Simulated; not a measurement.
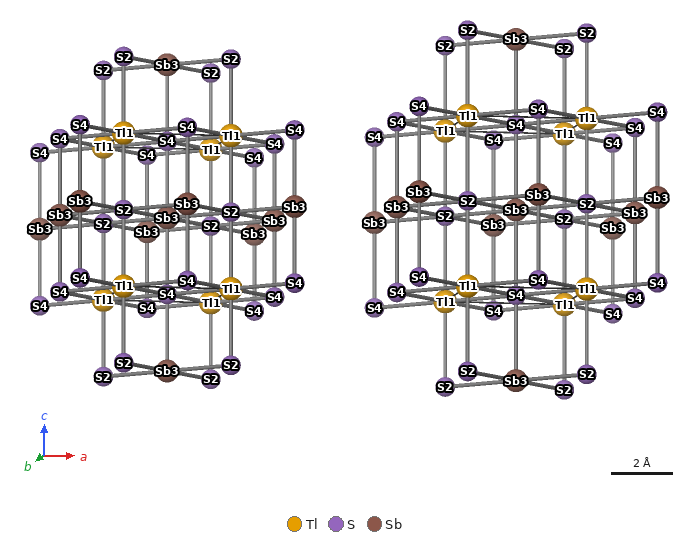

Two geometries of crystalline TlSbS2 (a generated structure, set up in P4/mmm), drawn at one scale. One is the start of a relaxation, the other its converged end. A ball-and-stick model of the cell of the calculation, seen from a free direction.

These are results of DFT, PBEsol, plane waves, PAW, not measurements. Set-up: plane-wave cutoff 420 eV; k-point mesh 6 × 6 × 4; occupations fermi dirac; smearing width 0.03 eV; no spin polarisation; cell and atoms relaxed; force threshold 0.01 eV/Å; at most 120 steps.

### Which one is relaxed?

The right one is the relaxed one. After 6 accepted moves (8 points after the start) the energy has fallen by 618 meV per atom. All forces vanish by symmetry, so only the cell relaxes. Pressure: 41.59 GPa at the start and 0.01 GPa at the end. The SCF was repeated twice at an unchanged geometry on a basis and grid sized afresh for the cell, which shifted the energy by 4.4 meV per atom at most. The atoms keep their places relative to the cell (all moves are under 0.005 Å). The volume changes by +37.3 %, with a = b 3.636 → 4.036 Å (+11.0 %), c 5.142 → 5.730 Å (+11.4 %). Some distances before and after: Sb3–S4 2.571 → 2.865 Å, Tl1–S2 2.571 → 2.865 Å, Tl1–S4 2.571 → 2.854 Å, S2–Sb3 2.571 → 2.854 Å. The space group stays P4/mmm (No. 123). Cost: 12 s on 2 threads of Arm Neoverse V2, with other jobs on the host, peak memory 0.4 GiB.
